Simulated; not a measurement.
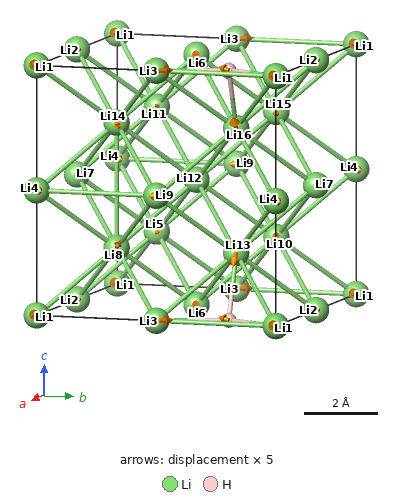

A relaxation of a defect cell of composition Li16H. The starting structure is drawn; orange arrows show the displacements, magnified 5 times.

The picture is a ball-and-stick view of the cell of the calculation, seen slightly off an axis.

It is an interstitial H in bcc Li. The run was meant to prepare an end point of a later path (interstitial hop) calculation, from a guessed geometry; whether the relaxed structure still is that end point isn't judged here.

The calculation used DFT PBEsol, scalar-relativistic, plane waves, PAW. (plane-wave cutoff 420 eV; k-point mesh 3 × 3 × 3; occupations fermi dirac; smearing width 0.1 eV; no spin polarisation; atoms relaxed in a fixed cell; force threshold 0.03 eV/Å; at most 60 steps)

### Atoms of which element are displaced furthest, and by how much?

Lithium: up to 0.10 Å, against 0.06 Å for hydrogen.

### What did the optimiser do to the structure, and how much energy did it gain?

After 2 geometry steps the energy has fallen by 56.9 meV per cell of the calculation. The largest force component goes from 0.23 to 0.019 eV/Å. The largest move is that of a Li atom, 0.10 Å along [−1 1 0]. Largest moves by element: Li 0.10 Å, H 0.06 Å. The lattice vectors keep their values. Some distances before and after: Li–Li 3.022 → 2.863 Å, H–Li 2.022 → 1.870 Å, Li–Li 3.490 → 3.352 Å, H–Li 1.970 → 1.860 Å. Bond angles that change, for instance: Li–H–Li 104.8° → 101.6°, Li–H–Li 103.4° → 101.3°.

Limits of the set-up: the periodic images lie only 7.0 Å apart, so the values are limited by the cell's size.

The PBEsol relaxation behind this (17 atoms in its input) needed 6.6 s (wall time) on 2 threads of AMD EPYC 9R45 (Zen 5), with a peak memory of 0.6 GiB. The command was `dft run input.yaml --threads 2 --pin off --max-ram 5120MiB --backend cpu --events-out ev --progress --plain --runs-dir out`. The host was shared with other jobs. The program was a development build.
